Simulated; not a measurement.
# GaAs: single-point calculation

System: GaAs (2 atoms in the cell).
Method: DFT, PBE, plane waves, PAW, no spin polarisation.

The structure was built on a prototype by a generator. Some settings of this run were made unusual or wrong on purpose. The geometry comes from this level: r2SCAN.

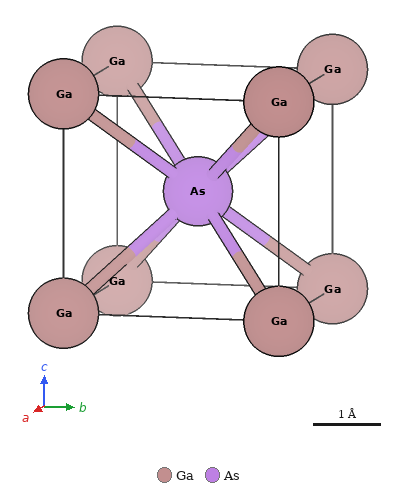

Fig. 1: The input geometry (ball-and-stick view of the cell of the calculation, seen slightly off an axis). Near neighbours in the crystal (not all of them lie inside the picture): Ga has 8 As at 2.88 Å; As has 8 Ga at 2.88 Å.

Input file:
```yaml
crystal:
  lattice:
    - [3.3286687147, 0.0, 0.0]
    - [0.0, 3.3286687147, 0.0]
    - [0.0, 0.0, 3.3286687147]
  atoms:
    - { symbol: Ga, position: [0.0, 0.0, 0.0] }
    - { symbol: As, position: [0.5, 0.5, 0.5] }
kpoints:
  mp_grid: { grid: [1, 1, 8] }
hamiltonian:
  xc: pbe
scf:
  occupations: { method: fermi_dirac, width: 0.02 }
  n_extra_bands: 4
output:
  forces: true
  stress: true
  eigenvalues: true
```

Machine: 4 threads of an x86-64 CPU, shared host.

Run as:
```bash
dft run input.yaml --threads 4 --pin off --max-ram 3686MiB --backend cpu --events-out ev --progress --plain --runs-dir out
```

Output:
```
Warning: crystal.symmetry: narrowed to the stabiliser of the k-point mesh — unitary ops 48 → 16; excluded 32 operations that carry a point of the 1×1×8 mesh (shift [0, 0, 0]) off the mesh (the run samples exactly the mesh kpoints.mp_grid names, as under crystal.symmetry.detect: false, and its converged state has the mesh's symmetry, not the crystal's; ε∞, the Born charges and the force constants of a linear response (`dielectric:` by the response, `phonons.method: dfpt`) are averaged over those of the crystal's operations that the state keeps within a tolerance, where `mesh_tensors`, `unaveraged_element` or `gamma_mean_max_change_ev_ang2` stands beside them; a row that `dielectric.field_direction` solves alone is averaged likewise, with nothing beside; a Γ-centred mesh of equal divisions is mapped onto itself by every operation and keeps the whole group, as does a half-shifted one under kpoints.further_shifts: images)
scf.n_extra_bands = 4 over 14 filled bands (N_el = 28.0): the run solves 18 bands
Engine: dft, x86_64-unknown-linux-gnu
Pseudopotentials: kind: paw
Pseudopotential: Ga, paw, valence charge 13, recommended cutoff 420 eV (normal), Ga.paw
Pseudopotential: As, paw, valence charge 15, recommended cutoff 420 eV (normal), As.paw
Functional definition: PBE
  parameter kappa = 0.804
  parameter beta = 0.06672455060314922
  exchange = pbe_x(kappa = kappa, mu = beta*pi^2/3)
  correlation = pbe_c(beta = beta)
Crystal: 2 atoms, lattice volume = 36.882 Å³
Basis set: ecut = 420 eV, 739 PW (Γ), exchange–correlation on 48×48×48 points (8 copies of the dense FFT grid, shifted against one another)
Bands: 18, of which v1, the nominal top of the filled ones, is band 14 counted from 1 (13 counted from 0)
Symmetry: 16 space group operations
k-points: 5 of 8
Non-local potential: Ga, projectors of the file, l = 0: 2, l = 1: 2, l = 2: 3, l = 3: 1
Non-local potential: As, projectors of the file, l = 0: 2, l = 1: 2, l = 2: 3, l = 3: 1
PAW form: soft (Blöchl's): semilocal exchange-correlation on the pseudo side does not see the compensation charge
PAW one-centre angular grid: Ga, 590 points (default); XC on 64 Gauss nodes
PAW one-centre angular grid: As, 590 points (default); XC on 64 Gauss nodes
Initial density: superposition of atomic densities (neutral atoms: chi_scale 0, normalization atom), corrected by the library's trained network
Initial wavefunctions: pseudopotential atomic-orbital guess
Functional: x = pbe(κ = 0.804, μ = 0.2195149727645171), c = pbe(β = 0.06672455060314922)
SCF iter   1: F=—  HF=-8632.405865 eV  |F-HF|=—  |Δ(HF+E_count)|=         —  Δρ=2.74e-2  dr2=2.90e-1  ethr=1.77e-3  ⟨swp⟩=6.6  Hψ=424  notcnv=0
preconditioner: auto → none  [insulator: Δε(μ)=0.161 eV  Ē_g=15.142 eV  σ=0.020 eV  W_gap=0.75  n_scr=6 (ndim 8)  ℏωp=25.9 eV  f_vac=0.000  D(μ)=9.41/eV (n_scr^D=178)  ε∞_Penn≈3.9]
SCF iter   2: F=—  HF=-8632.373623 eV  |F-HF|=—  |Δ(HF+E_count)|=   3.22e-2  Δρ=1.13e-2  dr2=4.18e-2  ethr=1.04e-3  ⟨swp⟩=2.0  Hψ=158  notcnv=0
SCF iter   3: F=—  HF=-8632.384429 eV  |F-HF|=—  |Δ(HF+E_count)|=   1.08e-2  Δρ=5.68e-3  dr2=9.27e-3  ethr=1.49e-4  ⟨swp⟩=2.2  Hψ=179  notcnv=0
SCF iter   4: F=—  HF=-8632.387881 eV  |F-HF|=—  |Δ(HF+E_count)|=   3.45e-3  Δρ=9.40e-4  dr2=2.15e-4  ethr=3.31e-5  ⟨swp⟩=2.2  Hψ=172  notcnv=0
SCF iter   5: F=—  HF=-8632.387783 eV  |F-HF|=—  |Δ(HF+E_count)|=   9.79e-5  Δρ=2.98e-4  dr2=1.97e-5  ethr=7.68e-7  ⟨swp⟩=2.0  Hψ=141  notcnv=0
SCF iter   6: F=—  HF=-8632.387740 eV  |F-HF|=—  |Δ(HF+E_count)|=   4.27e-5  Δρ=4.83e-5  dr2=4.42e-7  ethr=7.05e-8  ⟨swp⟩=2.0  Hψ=121  notcnv=0
SCF iter   7: F=-8632.387741 eV  HF=-8632.387741 eV  |F-HF|=1.73e-8  |Δ(HF+E_count)|=   3.70e-7  Δρ=8.46e-6  dr2=9.99e-9  ethr=3.57e-10  ⟨swp⟩=5.6  Hψ=419  notcnv=0
SCF 1 converged in 7 iterations: F = -8632.387741 eV  dr2 = 9.99e-9
  greatest PAW one-centre occupation: 1.000 electrons in one spin orbital (limit 2), on the As atom at site 1 (counted from 0), in its partial waves of l = 2
```

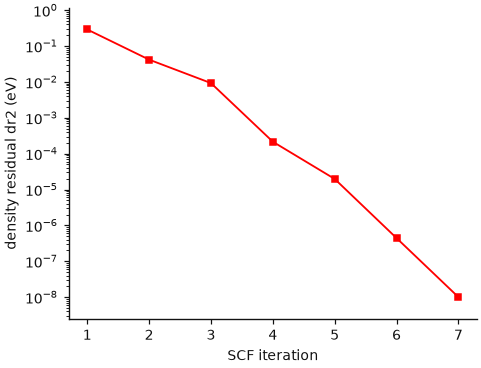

Fig. 2: Convergence of the self-consistent field: density residual dr2 against the SCF iteration. The residual falls at every step.

```
SCF converged after 7 iterations
Free energy (F): -8632.387741 eV
Harris-Foulkes:  -8632.387741 eV  (|F-HF|=1.73e-8)
Internal energy: -8632.376461 eV  (E = F + TS)
E sigma→0 (E₀):  -8632.382101 eV
Entropy (-TS):   -0.011280 eV (-5.640 meV/atom)
Fermi energy:    12.458065 eV
--- Per-component energies (eV) ---
  E_band       = -213.188678
  E_kinetic    = 228.732530
  E_local      = -3212.373321  (includes V_loc(G=0)·N_el)
  E_nonlocal   = -250.543966
  E_hartree    = 1664.811529
  E_xc         = -151.000913
  E_vxc        = -140.323052  (∫ρ·V_xc dr)
  E_paw        = -3817.543470  (= ΣΔE_a)
  E_vpaw       = -168.306732  (= ΣTr[D̂ρ^β])
  E_aug_tail   = -0.000080  (compensation charges beyond the density's cutoff)
  E_ewald      = -3094.458770
  E_smearing   = -0.011280  (= −TS)
  E_closure    = -0.000000  (closes the sum)
  Σ components = -8632.387741   (vs F -8632.387741, Δ=0.00e0)
--- Forces (eV/Å), atoms counted from 1 ---
  atom   1  Ga    -0.00000000     0.00000000     0.00000000
  atom   2  As     0.00000000     0.00000000     0.00000000
  max |Σ_I F_I| component: 1.18e-30 eV/Å
--- Stress (GPa, compression-positive) ---
       42.236413       0.000000       0.000000
        0.000000      42.236413       0.000000
        0.000000       0.000000      27.392887
  P = ⅓ Tr σ = 37.2886 GPa (372.886 kbar)
--- Band table (eV; the first three rows and the last of 5) ---
  k-point 0: bands = ["-23.5242", "-23.5006", "-23.5006", "-23.4951", "-23.4696", "-3.4909", "-3.4176", "-3.3690", "-3.3267", "-3.3267", "-2.0567", "9.5111", "10.8697", "10.8697", "10.9117", "16.3133", "16.3890", "21.4563"]
  k-point 1: bands = ["-23.5225", "-23.5011", "-23.5011", "-23.4950", "-23.4695", "-3.4896", "-3.4052", "-3.3685", "-3.3333", "-3.3333", "-1.8663", "8.0508", "11.0711", "11.0711", "11.5297", "16.5777", "17.6535", "20.5977"]
  k-point 2: bands = ["-23.5184", "-23.5022", "-23.5022", "-23.4949", "-23.4694", "-3.4864", "-3.3762", "-3.3673", "-3.3490", "-3.3490", "-1.3123", "5.8602", "11.6495", "11.6495", "12.2976", "17.1415", "18.2390", "18.7922"]
  k-point 4: bands = ["-23.5125", "-23.5039", "-23.5039", "-23.4946", "-23.4693", "-3.4819", "-3.3711", "-3.3711", "-3.3656", "-3.3364", "0.0546", "3.0208", "13.0190", "13.0190", "14.3735", "14.9869", "16.1637", "16.1637"]
```

What the run reported:

```tsv
quantity	value
outcome	converged
space group (tolerance 0.01 Å)	Pm-3m (221)
electrons treated	28
free energy	−8632.3877 eV
Fermi energy	12.458 eV
band gap	none (metallic)
pressure	37.29 GPa
largest force (length of the vector)	under 0.001 eV/Å
wall time	0.71 s (CPU time 1.5 s)
peak memory	0.33 GiB
```

What went wrong:

Some settings of this run were drawn to be unusual or wrong. It converged; results that depend on the unusual settings are not reference values. Warnings of the run: the k-point mesh lowers the symmetry that the run can use.
